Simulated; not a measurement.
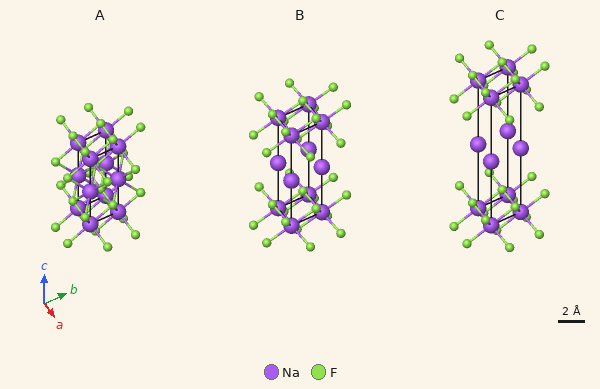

3 geometries from one relaxation of crystalline NaF (a generated structure, set up in P-3m1), in shuffled order. A ball-and-stick model of the cell of the calculation, seen from a free direction.

The calculation used DFT PBE, scalar-relativistic, plane waves, PAW. Settings: plane-wave cutoff 420 eV; k-point mesh 18 × 18 × 4; occupations gaussian; smearing width 0.1 eV; collinear spin; cell and atoms relaxed; force threshold 0.01 eV/Å; at most 80 steps.

**Put them in the order of the run, from the start to the converged end.**

C, B, A. They are steps 0, 6, 18, at +1305 meV per atom, +714 meV per atom relative to the last. The largest moves relative to the cell, 0.74 Å, are those of F atoms. Na stays in place. Cell: a = b 3.474 → 3.255 Å (−6.3 %), c 11.117 → 5.696 Å (−48.8 %). Volume −55.0 %. Near-neighbour distances that change, for instance: Na–Na 5.558 → 2.848 Å, F–Na 4.676 → 2.358 Å, Na–Na 3.474 → 3.255 Å, F–Na 2.409 → 2.358 Å. New near contacts form: F–Na (4.68 → 2.36 Å). Bond angles that change, for instance: Na–F–Na 92.3° → 87.3°, F–Na–F 92.3° → 87.3°, F–Na–F 87.7° → 92.7°. The space group (tolerance 0.01 Å) goes from P-3m1 (No. 164) to P6_3/mmc (No. 194). Over 16 accepted moves (18 points after the start) the energy falls by 1305 meV per atom. Largest force component: 0.04 eV/Å at the start, under 0.0001 eV/Å at the end. Pressure: −1.25 GPa at the start and −0.04 GPa at the end. The SCF was repeated twice at an unchanged geometry on a basis and grid sized afresh for the cell, which shifted the energy by 2.8 meV per atom at most. The program noted that the starting moments weren't kept. Cost: 11 min on 1 thread of Arm Neoverse V1 (shared host), peak memory 0.71 GiB.
